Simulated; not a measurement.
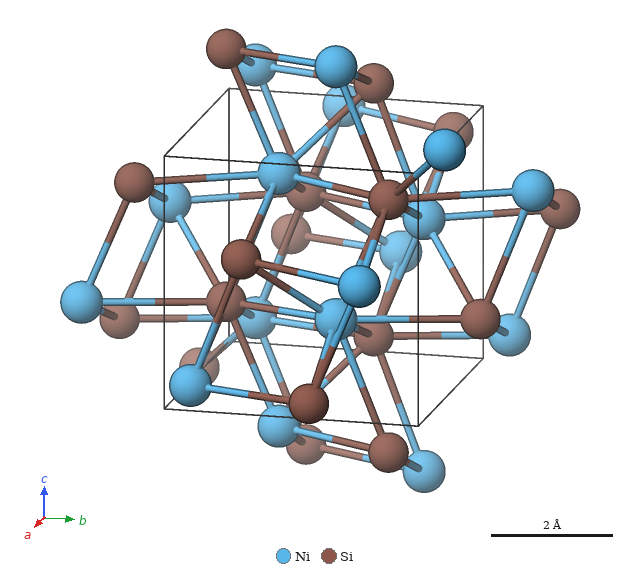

Crystal structure, ball-and-stick style, seen slightly off an axis. The parallelepiped is the simulation cell. Atoms outside the box are added where they are bonded to one inside.

```
CELL_PARAMETERS angstrom
4.36353 0.00000 0.00000
0.00000 4.36353 0.00000
0.00000 0.00000 4.36353
ATOMIC_POSITIONS crystal
Ni 0.14000 0.14000 0.14000
Ni 0.36000 0.86000 0.64000
Ni 0.64000 0.36000 0.86000
Ni 0.86000 0.64000 0.36000
Si 0.84300 0.84300 0.84300
Si 0.65700 0.15700 0.34300
Si 0.34300 0.65700 0.15700
Si 0.15700 0.34300 0.65700
```

Results below were computed with DFT, PAW plane waves, r2SCAN; the settings were wavefunction cutoff 500 eV, an 8×8×8 k-point grid, Fermi-Dirac smearing of 0.1 eV, no spin polarisation (a spin-restricted run, not always the ground state). The pressure of the cell is 18 GPa.

State the Bader charges by element.

Si +0.48 e; Ni -0.48 e.

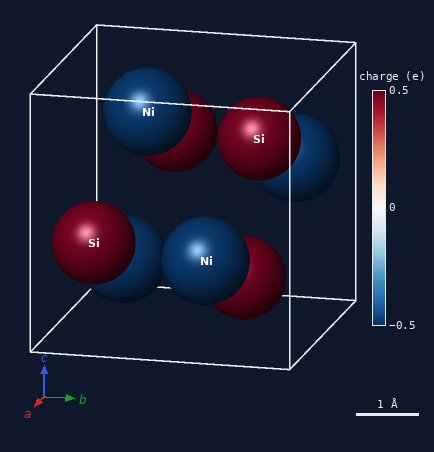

The atoms coloured by those charges.

The model is a generated cell, made by putting these elements into a known structure type (the compound may or may not exist in this form); its atoms and cell weren't optimised. It was the input of a calculation with the program.

At this level of theory the cell isn't at rest (compressed, at 18 GPa), so its distances can differ from those at equilibrium, the more so the softer the solid.

Run time: the run behind this (8 atoms in its input) needed 3.5 min (wall time) on one thread (processor not recorded). The program was a development build.
